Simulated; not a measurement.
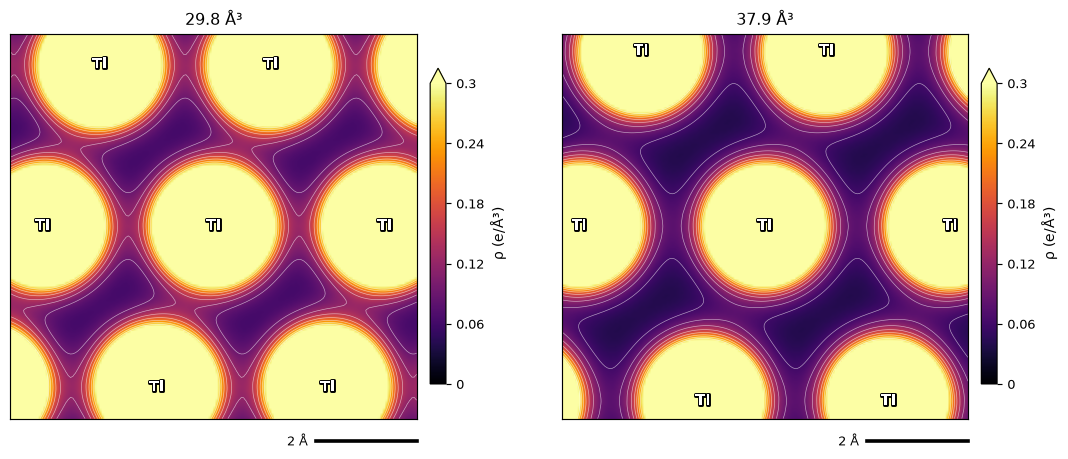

Tl. The valence pseudo-density of cells scaled evenly to different volumes (given per atom above each panel), on the (011̄) plane of each (indices in the axes of the cell below), at one length scale and on one colour scale.

A generated structure, not necessarily the stable one; computed without spin polarisation.

The calculation used DFT, RPBE, plane waves (420 eV) with PAW, scalar-relativistic.

Core electrons are frozen (PAW), and the valence fields are smoothed inside the atomic spheres.

The largest cell:

```cif
data_structure
_symmetry_space_group_name_H-M 'P 1'
_symmetry_Int_Tables_number 1
_cell_length_a 3.6645
_cell_length_b 3.6645
_cell_length_c 3.6645
_cell_angle_alpha 109.471
_cell_angle_beta 109.471
_cell_angle_gamma 109.471
_cell_volume 37.88
loop_
_atom_site_label
_atom_site_type_symbol
_atom_site_fract_x
_atom_site_fract_y
_atom_site_fract_z
_atom_site_occupancy
Tl1 Tl 0.00000 0.00000 0.00000 1
```

| volume (Å³/atom) | Tl–Tl contact in the plane (Å) | ρ at its midpoint (e/Å³) | 
| --- | --- | --- |
| 29.76 | 3.381 | 0.124 | 
| 33.82 | 3.529 | ? | 
| 37.88 | 3.665 | 0.078 | 

**Estimate the missing row, and compare with the calculation.**

Over the known rows ln ρ falls by 1.63 per Å of Tl–Tl distance (the line through the two), which gives 0.097 e/Å³ at 3.529 Å; the calculation gives 0.098 e/Å³.

Cost: 3 timed runs behind this took 1.2 to 2.2 s of wall time each, on 2 threads (processor not recorded). The program was a development build.
